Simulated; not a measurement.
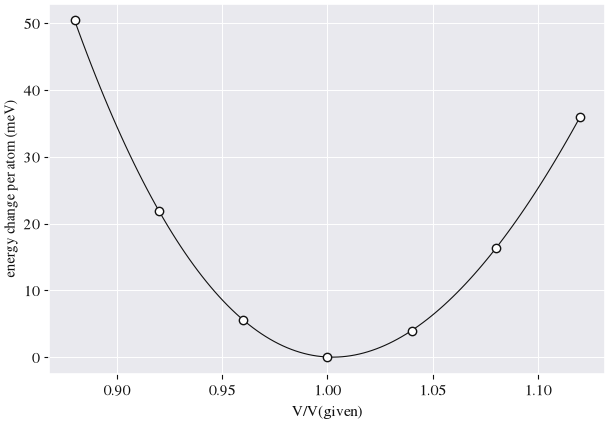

The plot gives the computed energy change per atom against V/V(given).

Computed with an electronic-structure code: plane-wave DFT, scalar-relativistic PAW made under PBE with cores redone for the functional, no dispersion; the given relaxed cell is scaled uniformly, energy at zero smearing counts from the unscaled cell, pressure at the given Fermi-Dirac smearing is positive in compression. Level: r2SCAN, no spin polarisation.

**For which of these solids was it computed?**
A. B, Pm-3m (No. 221), 6.7 Å³/atom
B. Lu, Pm-3m (No. 221), 32.0 Å³/atom
C. Ba, P6_3/mmc (No. 194), 66.9 Å³/atom

B, Lu: energy change per atom from 0.00 meV to 50.41 meV, V0 32.08 Å³/atom, B0 29.6 GPa. The others give: Ba, energy change per atom from 0.00 meV to 26.16 meV, V0 66.83 Å³/atom, B0 7.7 GPa; B, energy change per atom from 0.00 meV to 85.98 meV, V0 6.697 Å³/atom, B0 232 GPa.

Time and hardware: 21 timed runs behind this (r2SCAN equation of state) took 2.3 to 51 s of wall time each (median 8.8 s), on one thread of Intel Xeon Platinum 8259CL (Skylake/Cascade Lake). The hosts were shared, so the times are rough. The program was a development build.
